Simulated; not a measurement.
Consider KC.

```xyz
8
Lattice="5.5348 0.0000 0.0000 0.0000 0.0000 -5.5348 0.0000 5.5348 0.0000" Properties=species:S:1:pos:R:3 pbc="T T T"
K     2.7674    0.0000   -2.7674
K     0.0000    2.7674   -2.7674
K     0.0000    0.0000    0.0000
K     2.7674    2.7674    0.0000
C     1.3837    1.3837   -4.1511
C     4.1511    4.1511   -4.1511
C     4.1511    1.3837   -1.3837
C     1.3837    4.1511   -1.3837
```

Space group F-43m; built by placing these elements on a known structure type; computed pressure about 16 GPa in this cell; computed without spin polarisation.

Method: DFT, PAW plane waves, PBE.

### Predict the electron localisation function between the atoms.

K–C (2.40 Å): the ELF peaks at about 0.80 in the valence shell of C, 0.7 Å from its nucleus, and drops to about 0.10 between the two atoms; no shared electron pair shows on this line.

### Metal or insulator at this level of theory?

It has no gap at the Fermi level at this level of theory.

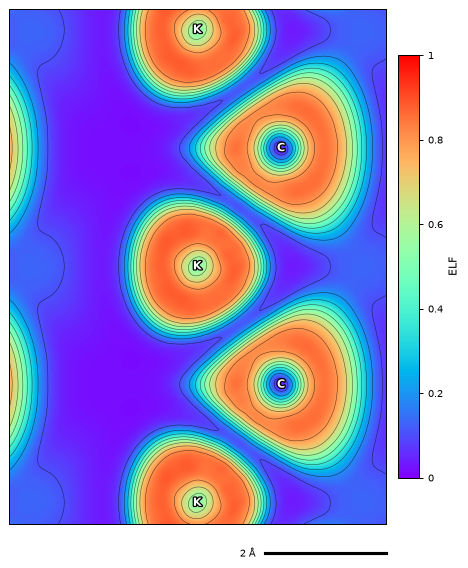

Computed electron localisation function on the (110) plane of the conventional cell. 

The run behind this (2 atoms in its input) needed 15 s of wall time on one thread (processor not recorded). The program was a development build.
